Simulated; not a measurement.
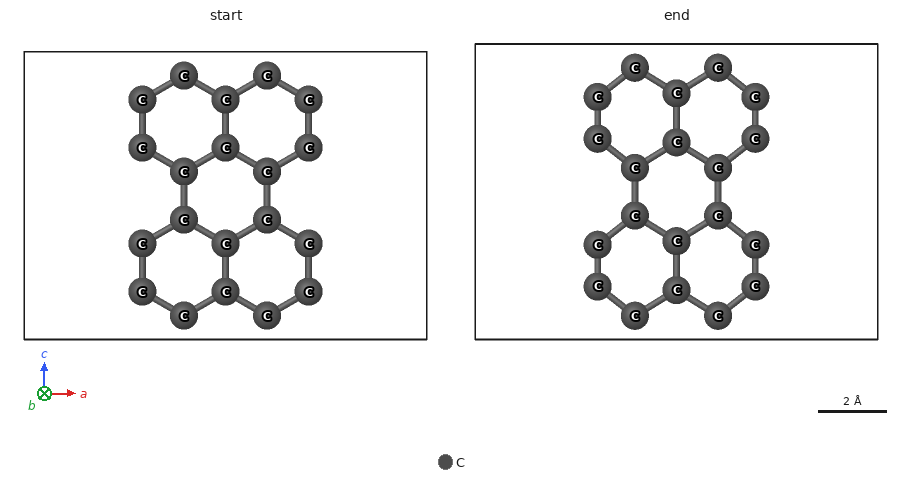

The structure of a wire of composition C before (left) and after (right) a relaxation, at one scale.

Style: ball-and-stick. Shown: the 2 repeat of the cell, with the vacuum cut short, along the b axis.

Case: armchair ribbon, 5 formula units a period.

Theory: DFT PBE, scalar-relativistic, plane waves, PAW. Settings: plane-wave cutoff 420 eV; k-point mesh 1 × 1 × 13; occupations gaussian; smearing width 0.05 eV; no spin polarisation; cell relaxed at fixed a, b, alpha, beta, gamma; force threshold 0.02 eV/Å; at most 45 steps.

**Describe what moved and what it gained.**

The largest moves relative to the centre of the atoms, 0.17 Å, are those of C atoms. Along the periodic axis the drawn cell goes c 8.544 → 8.771 Å (+2.7 %). Among the contacts that change: C–C 1.424 → 1.238 Å, C–C 1.424 → 1.451 Å, C–C 1.424 → 1.405 Å. Bond angles that change, for instance: C–C–C 120.0° → 110.2°, C–C–C 120.0° → 128.2°, C–C–C 120.0° → 116.7°. The energy falls by 2.007 eV per cell of the calculation in 5 accepted moves (8 points after the start). Largest force component: 6.9 eV/Å at the start, 0.013 eV/Å at the end. The line search rejected the trial step at point 2 of the run, counted from 0. At 2 points the geometry stayed and the basis and grid were re-selected for the new cell (energy shift of 9.5 meV per cell of the calculation at most each time). The run took 17 s on 4 threads of Intel(R) Xeon(R) 6975P-C (Granite Rapids), with other jobs on the host, peak memory 0.94 GiB.
